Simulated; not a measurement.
## Run report: InGaP2, band-structure calculation (part 2 of 2)

InGaP2 (8 atoms in the cell); DFT, r2SCAN, plane waves, PAW, no spin polarisation; cutoff 500 eV, 8×8×8 k-mesh, fixed occupations. The structure was built on a prototype by a generator; it need not be a known phase. The geometry comes from this level: r2SCAN.

Geometry of the input (Å; fractional positions):
```
2.0072  1.1588  13.1735
-2.0072  1.1588  13.1735
0.0000  -2.3177  13.1735
Ga 0.9976  -0.0024  -0.0024
Ga 0.2527  0.2527  0.2527
In 0.5028  0.5028  0.5028
In 0.7478  0.7478  0.7478
P  0.3125  0.3125  0.3125
P  0.5674  0.5674  0.5674
P  0.8120  0.8120  0.8120
P  0.0572  0.0572  0.0572
```

## File bands.tsv, continued
```
# largest_residual_norms_ev = 3.313e-4 3.031e-4 3.248e-4 1.705e-3 2.900e-4 2.791e-4 1.549e-3 2.207e-4 2.159e-4 2.434e-4 3.972e-4 3.819e-4 4.259e-4 4.006e-4 3.832e-4 4.149e-4 3.244e-4 3.163e-4 3.211e-4 3.366e-4 1.053e-3 9.092e-4 9.822e-4 1.286e-3 4.716e-4 8.328e-4 5.203e-4 1.436e-3 1.733e-3 1.875e-3 1.812e-3 1.733e-3 6.856e-4 6.176e-4 4.455e-4 5.631e-4 1.148e-3 1.344e-3 1.767e-3 1.546e-3 1.553e-3 1.845e-3
0.000000	-15.272053	-15.229492	-15.189834	-15.189834	-15.176794	-15.176794	-15.110113	-15.110113	-15.103996	-15.103996	-14.878443	-14.819169	-14.786045	-14.786045	-14.763747	-14.763747	-14.613473	-14.613473	-14.600242	-14.600242	-12.604867	-11.800649	-11.718962	-10.589001	-6.478250	-3.899702	-3.888873	-1.420085	-1.420085	-0.880355	-0.880355	-0.542292	-0.542292	-0.228913	0.000000	0.000000	1.197390	1.252305	2.248925	2.680403	4.018785	4.018785
0.238478	-15.271936	-15.229588	-15.189801	-15.189801	-15.176810	-15.176810	-15.110103	-15.110103	-15.104011	-15.104011	-14.877883	-14.819777	-14.786014	-14.786014	-14.763768	-14.763768	-14.613473	-14.613473	-14.600246	-14.600246	-12.530295	-12.176995	-11.079487	-10.970552	-5.804429	-5.551673	-1.887409	-1.660751	-1.405880	-1.405880	-0.961708	-0.961708	-0.390799	-0.390799	-0.092102	-0.092102	1.252364	1.667660	2.492278	2.630938	4.093332	4.138723
1.265782	-15.282016	-15.250547	-15.230728	-15.161712	-15.161334	-15.158487	-15.118872	-15.113358	-15.109475	-15.101580	-14.974092	-14.922880	-14.736773	-14.719772	-14.708356	-14.699314	-14.626958	-14.617707	-14.606603	-14.598786	-10.330236	-10.120534	-9.936471	-9.695911	-6.532518	-6.507187	-5.768287	-5.728207	-4.004625	-3.867466	-3.626225	-3.417024	-2.375704	-2.334691	-2.141788	-2.033181	2.770886	2.817498	3.528523	3.657865	4.725727	4.979568
1.427209	-15.282016	-15.250547	-15.230728	-15.161712	-15.161334	-15.158487	-15.118872	-15.113358	-15.109475	-15.101580	-14.974092	-14.922880	-14.736773	-14.719772	-14.708356	-14.699314	-14.626958	-14.617707	-14.606603	-14.598786	-10.330236	-10.120534	-9.936471	-9.695911	-6.532518	-6.507187	-5.768287	-5.728207	-4.004625	-3.867466	-3.626225	-3.417024	-2.375704	-2.334691	-2.141788	-2.033181	2.770886	2.817498	3.528523	3.657865	4.725727	4.979568
1.965085	-15.289834	-15.250235	-15.227607	-15.167078	-15.163494	-15.147354	-15.129536	-15.111401	-15.104006	-15.095872	-14.987895	-14.930339	-14.740509	-14.729174	-14.696222	-14.693380	-14.656082	-14.619574	-14.585000	-14.571152	-10.771433	-10.403965	-10.022843	-9.863119	-6.558844	-6.535365	-5.877917	-5.828064	-3.132547	-3.096412	-2.792991	-2.319558	-2.208382	-2.069491	-1.550028	-1.269340	1.768416	2.216886	2.625950	2.751137	2.991483	3.079870
2.496870	-15.282009	-15.250554	-15.230738	-15.161608	-15.161397	-15.158525	-15.118847	-15.113365	-15.109493	-15.101589	-14.974088	-14.922884	-14.736782	-14.719751	-14.708287	-14.699372	-14.626806	-14.617809	-14.606568	-14.598894	-10.327931	-10.120752	-9.936013	-9.695793	-6.533287	-6.507434	-5.771664	-5.725191	-3.999916	-3.860544	-3.649089	-3.409272	-2.442671	-2.238333	-2.214346	-1.989956	2.652317	3.132106	3.141356	3.897569	4.495016	5.323339
2.656470	-15.282009	-15.250554	-15.230738	-15.161608	-15.161397	-15.158525	-15.118847	-15.113365	-15.109493	-15.101589	-14.974088	-14.922884	-14.736782	-14.719751	-14.708287	-14.699372	-14.626806	-14.617809	-14.606568	-14.598894	-10.327931	-10.120752	-9.936013	-9.695793	-6.533287	-6.507434	-5.771664	-5.725191	-3.999916	-3.860544	-3.649089	-3.409272	-2.442671	-2.238333	-2.214346	-1.989956	2.652317	3.132106	3.141356	3.897569	4.495016	5.323339
3.170122	-15.289992	-15.250060	-15.227642	-15.167119	-15.163422	-15.147327	-15.129646	-15.111197	-15.104018	-15.095852	-14.988180	-14.930229	-14.740477	-14.729225	-14.696213	-14.693342	-14.656146	-14.619527	-14.585004	-14.571146	-10.775572	-10.342344	-10.166974	-9.767347	-6.646696	-6.580188	-5.761798	-5.743142	-3.197197	-3.182238	-2.830954	-2.697322	-2.106139	-1.887117	-1.254658	-1.097486	1.661177	1.729084	1.979792	2.694473	2.985164	4.693093
```

## File rho_z.tsv
```
# z_ang	rho[e/angstrom^3]
# format = dft-planar-average/11
# lattice	2.007177605	1.158844531	13.173489220
# lattice	-2.007177605	1.158844531	13.173489220
# lattice	0.000000000	-2.317689061	13.173489220
# sites	8
# site	31	2.007177605	1.158844531	13.080301605
# site	31	0.000000000	-0.000000000	9.985051396
# site	49	0.000000000	-0.000000000	19.870349278
# site	49	0.000000000	-0.000000000	29.552382100
# site	15	0.000000000	-0.000000000	12.350227516
# site	15	0.000000000	-0.000000000	22.425371885
# site	15	0.000000000	-0.000000000	32.090997563
# site	15	0.000000000	-0.000000000	2.260327770
0.000000	5.062348e-1
0.445861	4.588038e-1
0.891721	3.750300e-1
1.337582	3.109631e-1
1.783442	2.984322e-1
2.229303	3.414105e-1
2.675164	4.209680e-1
3.121024	4.900492e-1
3.566885	4.981962e-1
4.012745	4.434478e-1
4.458606	3.750866e-1
4.904467	3.380945e-1
5.350327	3.391820e-1
5.796188	3.606268e-1
6.242048	3.828593e-1
6.687909	3.942884e-1
7.133769	3.928202e-1
7.579630	3.840461e-1
8.025491	3.766415e-1
8.471351	3.768735e-1
8.917212	3.850299e-1
9.363072	3.953681e-1
9.808933	3.994553e-1
10.254794	3.911639e-1
10.700654	3.710322e-1
11.146515	3.477827e-1
11.592375	3.373367e-1
12.038236	3.581173e-1
12.484097	4.160571e-1
12.929957	4.833264e-1
```

## File v_z.tsv
```
# z_ang	v_es[eV]	v_tot[eV]
# format = dft-planar-average/11
# xc	r2scan
# density_cutoff_ev	2000
# datasets	Ga=:simpson_from_first_knot:soft:shift=0	In=:simpson_from_first_knot:soft:shift=0	P=:simpson_from_first_knot:soft:shift=0
# lattice	2.007177605	1.158844531	13.173489220
# lattice	-2.007177605	1.158844531	13.173489220
# lattice	0.000000000	-2.317689061	13.173489220
# sites	8
# site	31	2.007177605	1.158844531	13.080301605
# site	31	0.000000000	-0.000000000	9.985051396
# site	49	0.000000000	-0.000000000	19.870349278
# site	49	0.000000000	-0.000000000	29.552382100
# site	15	0.000000000	-0.000000000	12.350227516
# site	15	0.000000000	-0.000000000	22.425371885
# site	15	0.000000000	-0.000000000	32.090997563
# site	15	0.000000000	-0.000000000	2.260327770
0.000000	3.939923e0	-5.624474e0
0.445861	4.058721e0	-5.479390e0
0.891721	4.072420e0	-5.410927e0
1.337582	4.027831e0	-5.424475e0
1.783442	3.979166e0	-5.453286e0
2.229303	3.963874e0	-5.466216e0
2.675164	3.997518e0	-5.462679e0
3.121024	4.030776e0	-5.458499e0
3.566885	3.984793e0	-5.557747e0
4.012745	3.831436e0	-5.768526e0
4.458606	3.605576e0	-6.076922e0
4.904467	3.365414e0	-6.418106e0
5.350327	3.162426e0	-6.694008e0
5.796188	3.040072e0	-6.903014e0
6.242048	2.992519e0	-7.021268e0
6.687909	2.953514e0	-7.122395e0
7.133769	2.866040e0	-7.270342e0
7.579630	2.724226e0	-7.447938e0
8.025491	2.574108e0	-7.651366e0
8.471351	2.477301e0	-7.754075e0
8.917212	2.478896e0	-7.718227e0
9.363072	2.594033e0	-7.577834e0
9.808933	2.775072e0	-7.360907e0
10.254794	2.943185e0	-7.171760e0
10.700654	3.052305e0	-6.996323e0
11.146515	3.110929e0	-6.843974e0
11.592375	3.174810e0	-6.700629e0
12.038236	3.291558e0	-6.470695e0
12.484097	3.481707e0	-6.186797e0
12.929957	3.724075e0	-5.879342e0
```

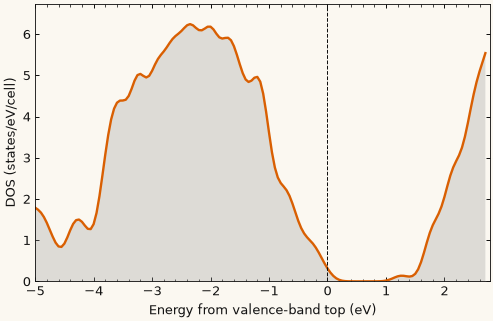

*Density of states (the curve is built from the levels of the k mesh with Gaussians 0.3 eV wide, which also blur the band edges), with energies from the valence-band top.*

There is a gap of 1.20 eV on the k-point mesh. Small ripples come from the finite k-point mesh.

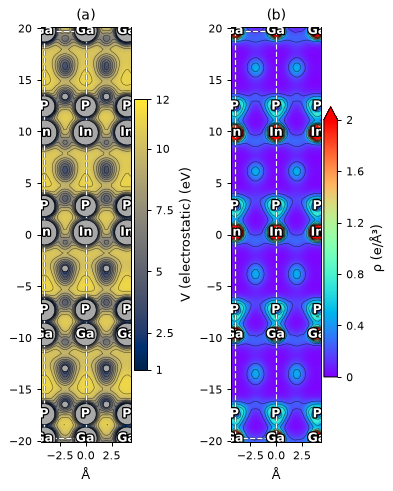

*(a) electrostatic potential energy of an electron; (b) valence pseudo-density on the (100) plane of the conventional cell. Grey discs, where drawn, cover atomic cores.*

Ga–P (2.35 Å): ρ at the midpoint is about 0.56 e/Å³. In–P (2.55 Å): the density is about 0.45 e/Å³ at the midpoint. Away from the nuclei the density in this plane falls to 0.006 e/Å³ at its lowest. Outside the cores the potential energy rises away from the atoms and is highest about 2.3 Å from the nearest atoms; outside the discs it spans about 10 eV, and its zero is arbitrary. The fields are those of the smooth PAW valence density.

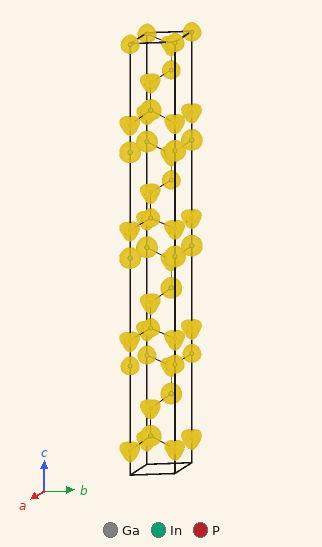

*Isosurface of the valence electron density at 0.6 e/Å³ (yellow), seen slightly off an axis. Sticks mark near contacts. The outline is the cell set on symmetry axes.*

At this value the density breaks into separate islands; it holds about 60 % of the electrons treated as valence (semicore included). It is pinched off along the Ga–P (2.35 Å), In–P (2.50 Å), Ga–P (2.43 Å) and In–P (2.55 Å) contacts. On the grid the lowest density along these lines, outside the cores, is 0.52 e/Å³ (Ga–P, 2.35 Å), 0.48 e/Å³ (In–P, 2.50 Å), 0.48 e/Å³ (Ga–P, 2.43 Å) and 0.45 e/Å³ (In–P, 2.55 Å).

Run time: the r2SCAN single point behind this (8 atoms in its input) took 41 s on 4 threads of Arm Neoverse V1, with a peak memory of 1.1 GiB. Launch command: `dft run input.yaml --threads 4 --pin off --max-ram 6451MiB --backend cpu --events-out ev --progress --plain --runs-dir out`. The host was shared, so the time is rough. The program was a development build.
